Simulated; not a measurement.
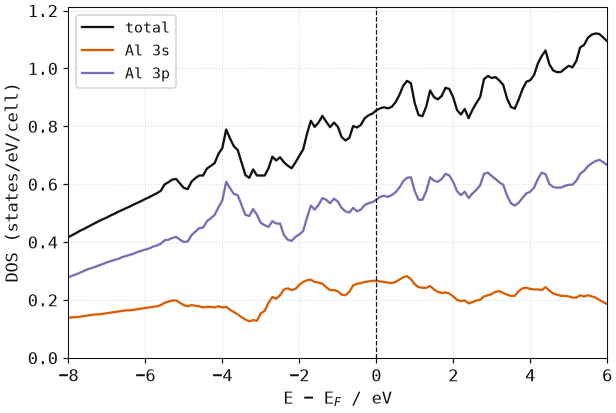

Density of states. Energies are counted from the Fermi level. The partial curves are projected on Löwdin-orthogonalised atomic shells.

The material is Al, space group P6_3/mmc (No. 194), 2 atoms in the cell, hcp type.

Method: DFT PBE, spin-orbit coupling, plane waves, PAW, 16×16×10 k mesh, 600 eV cutoff.

**Metal or insulator, and how many states lie at the Fermi level?**

It is a metal. The density of states at the Fermi level is about 0.85 per eV and cell (mean within 0.25 eV), or 0.43 per atom.

**What carries the states at the Fermi level?**

By projected weight, the states within 0.3 eV of the Fermi level are Al 3p (65 %) and Al 3s (35 %).

Time and hardware: the run behind this (2 atoms in its input, 2 SCF iterations) took 55 s of wall time on 4 threads (processor not recorded). The program was a development build.
